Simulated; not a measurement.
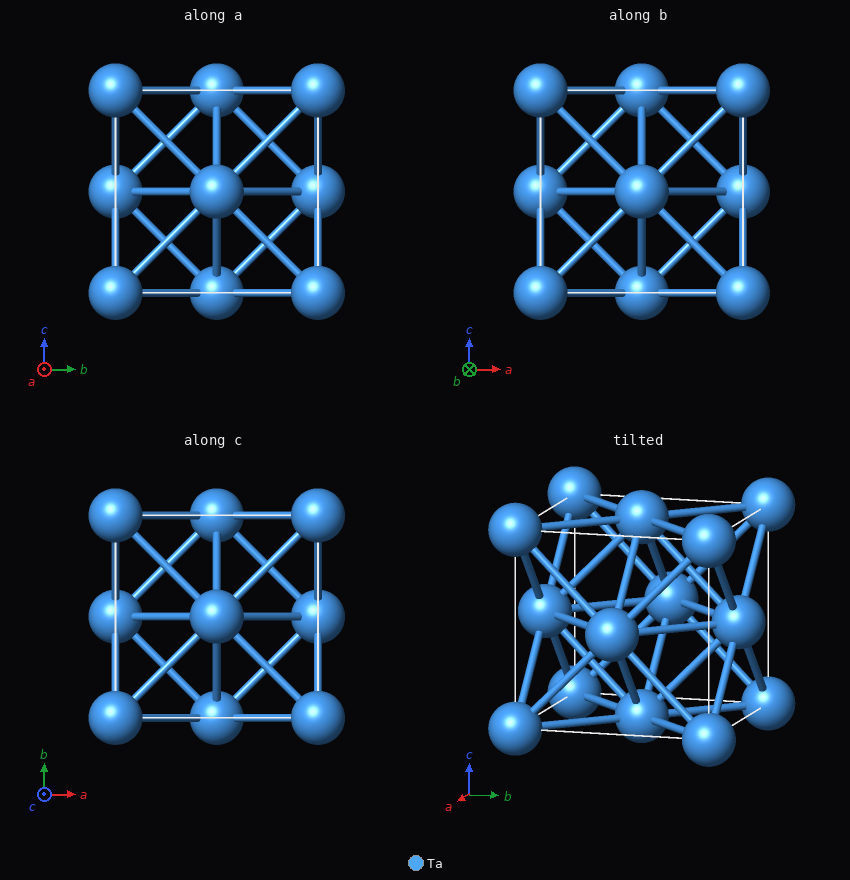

A ball-and-stick rendering, viewed along the a axis, along the b axis, along the c axis and slightly off an axis. The wireframe shows the conventional unit cell.

Lattice parameters: a = 4.2079 Å, b = 4.2079 Å, c = 4.2079 Å, α = 90.000°, β = 90.000°, γ = 90.000°.

Q: Reconstruct the structure as a CIF in P1 with every atom of the cell.

A:
```cif
data_structure
_symmetry_space_group_name_H-M 'P 1'
_symmetry_Int_Tables_number 1
_cell_length_a 4.2079
_cell_length_b 4.2079
_cell_length_c 4.2079
_cell_angle_alpha 90.000
_cell_angle_beta 90.000
_cell_angle_gamma 90.000
_cell_volume 74.51
loop_
_atom_site_label
_atom_site_type_symbol
_atom_site_fract_x
_atom_site_fract_y
_atom_site_fract_z
_atom_site_occupancy
Ta1 Ta 0.0000 0.5000 0.5000 1
Ta2 Ta 0.0000 0.0000 0.0000 1
Ta3 Ta 0.5000 0.5000 0.0000 1
Ta4 Ta 0.5000 0.0000 0.5000 1
```

The cell started as a structure type filled with this element by a generator (whether the element takes this form wasn't checked). The geometry was optimised with DFT r2SCAN, scalar-relativistic, plane waves, PAW.

Run time: the r2SCAN cell relaxation behind this took 42 s of wall time on one thread (processor not recorded). The program was a development build.
